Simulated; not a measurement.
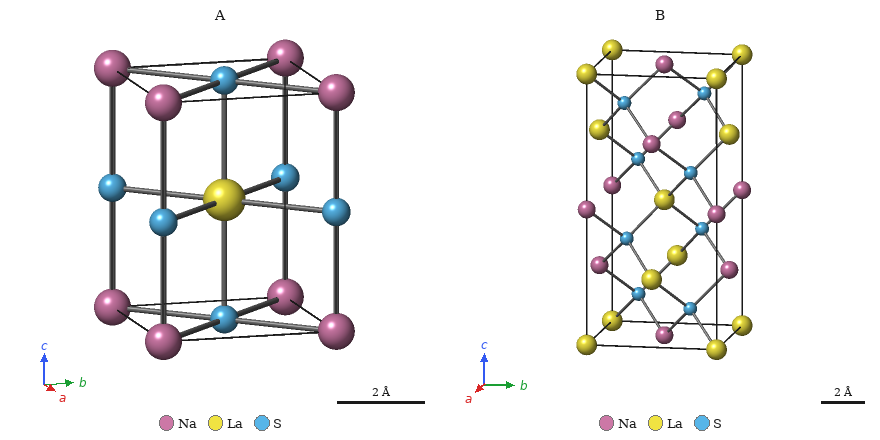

Two structures of NaLaS2, each relaxed to rest (conventional cells in solid outline, small ones repeated, not to one scale). Method: DFT, PBEsol, plane waves, PAW, without spin polarisation.

What are A and B?

Answer. A: 4 atoms a cell on a primitive tetragonal lattice, P4/mmm. B: chalcopyrite, I-42d.

Which of the two does the method prefer?

Answer. A is lower, by 224 meV/atom at this level of theory (energies at zero smearing). Volumes: A 24.1, B 32.3 Å³/atom.

One or both may be structure types tried for this composition rather than known phases.

Of two timed runs behind this (PBEsol relaxation; inputs of 4 to 8 atoms), the shorter took 11 s of wall time and the longer 91 s, on 2 to 4 threads of Arm Neoverse V1. The hosts were shared with other jobs. The program was a development build.
